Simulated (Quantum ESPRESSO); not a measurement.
# A series of single points on CuO

System: CuO (2 atoms in the cell).
Method: Kohn-Sham DFT of a periodic cell, LDA, GBRV 1.5 LDA, no spin polarisation (Quantum ESPRESSO 7.5).

The 7 runs differ only in the geometry, by an even scaling of the cell at fixed fractional positions. The structure was built on a prototype by a generator; it need not be a known phase.

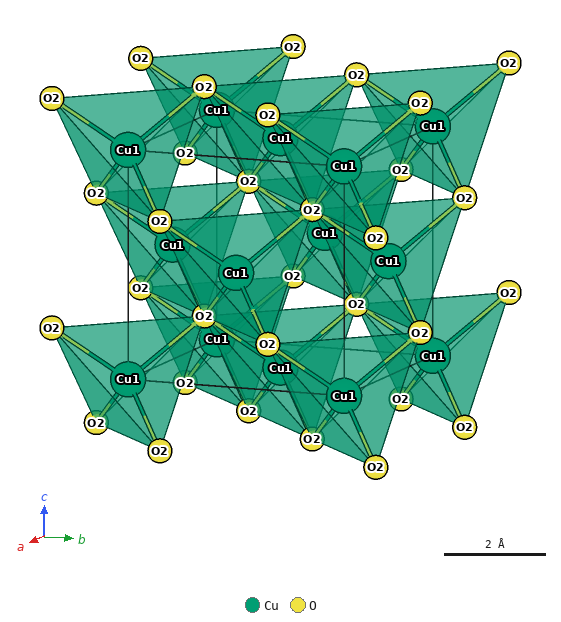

Figure 1. The structure of run 4 (polyhedral view of the cell 4 times as large as that of the calculation, set on its symmetry axes, seen slightly off an axis; polyhedra are completed across the faces of the cell; atoms are numbered from 1 in the order of the input).

## Input of run 4
```
&CONTROL
  calculation = 'scf'
  prefix = 'pwscf'
  outdir = './tmp'
  pseudo_dir = './pseudo'
  tprnfor = .true.
  tstress = .true.
  disk_io = 'nowf'
/
&SYSTEM
  ibrav = 0
  nat = 2
  ntyp = 2
  ecutwfc = 56
  ecutrho = 448
  nbnd = 19
  occupations = 'smearing'
  smearing = 'fd'
  degauss = 0.00367493
/
&ELECTRONS
  conv_thr = 4d-10
  electron_maxstep = 120
  mixing_beta = 0.5
/
ATOMIC_SPECIES
Cu    63.5460 cu_lda_v1.2.uspp.F.UPF
O     15.9990 o_lda_v1.2.uspp.F.UPF
CELL_PARAMETERS angstrom
   0.0000000000    2.3272527300    2.3272527300
   2.3272527300    0.0000000000    2.3272527300
   2.3272527300    2.3272527300    0.0000000000
ATOMIC_POSITIONS crystal
Cu     0.0000000000    0.0000000000    0.0000000000
O      0.2500000000    0.2500000000    0.2500000000
K_POINTS automatic
10 10 10 0 0 0
```

Command:
```bash
OMP_NUM_THREADS=1 pw.x -in pw.in > pw.out
```

Run 3 differs from it as follows:
```diff
-   0.0000000000    2.3272527300    2.3272527300
-   2.3272527300    0.0000000000    2.3272527300
-   2.3272527300    2.3272527300    0.0000000000
+   0.0000000000    2.3116331135    2.3116331135
+   2.3116331135    0.0000000000    2.3116331135
+   2.3116331135    2.3116331135    0.0000000000
```

## Results, with one run withheld

```csv
run,volume per atom (Å³),"free energy per atom, from the lowest run given (meV)",pressure (GPa)
1,11.848,0.00,−14.78
2,12.100,24.35,−16.95
3,12.353,?,?
4,12.605,81.92,−20.37
5,12.857,114.38,−21.74
6,13.109,148.86,−22.93
7,13.361,185.08,−23.86
```

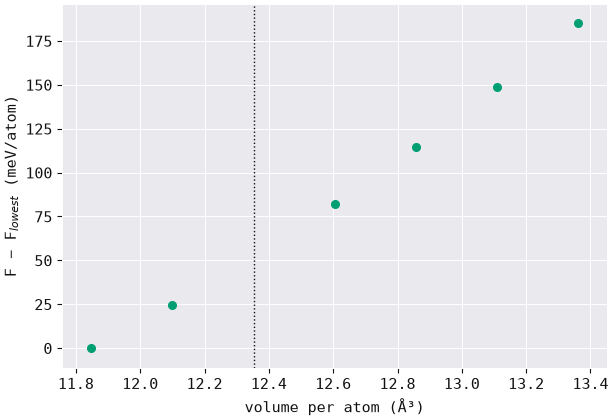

Figure 2. Free energy per atom of the runs given; the dotted line marks run 3.

Estimate the energy of run 3 from the others.

A cubic polynomial in V^(−2/3) (the Birch–Murnaghan form), fitted to the 6 runs given, misses them by at most 0.02 meV per atom. With x = V^(−2/3) − 0.18441 Å⁻², it reads F = 84.768 − 12850 x + 2.7888e+05 x² + 4.3144e+05 x³ (meV per atom). At run 3 it gives 51.85 meV per atom, and the run itself gives 51.78. The slope of the fit gives a pressure −dF/dV of −18.32 GPa there, and the run prints −18.70 GPa. The two needn't agree exactly: the fit is approximate, and the printed stress is taken on a finite basis. The fit has no minimum inside this range.

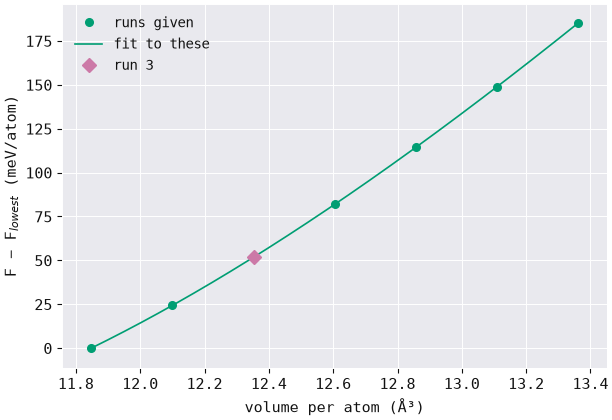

Figure 3. The fit and the withheld run.

## Some lines of the output (run 3)
```
[...]
     total energy              =    -435.73779088 Ry
     total energy              =    -435.74003392 Ry
     total energy              =    -435.73985124 Ry
     total energy              =    -435.74008011 Ry
     total energy              =    -435.73993603 Ry
     total energy              =    -435.74000862 Ry
     total energy              =    -435.74001011 Ry
     total energy              =    -435.74001012 Ry
     total energy              =    -435.74001016 Ry
     the Fermi energy is     7.8498 ev
!    total energy              =    -435.74001016 Ry
     The total energy is F=E-TS. E is the sum of the following terms:
     Computing stress (Cartesian axis) and pressure
          total   stress  (Ry/bohr**3)                   (kbar)     P=     -187.04
```

Notes: The run has no spin polarisation, so a magnetic state may lie lower.

Run times: 7 timed runs behind this (LDA single point; inputs of 2 atoms) took 27 to 43 s of wall time each (median 36 s), on one thread of Arm Neoverse V1. The hosts were shared with other jobs, which can slow a run.
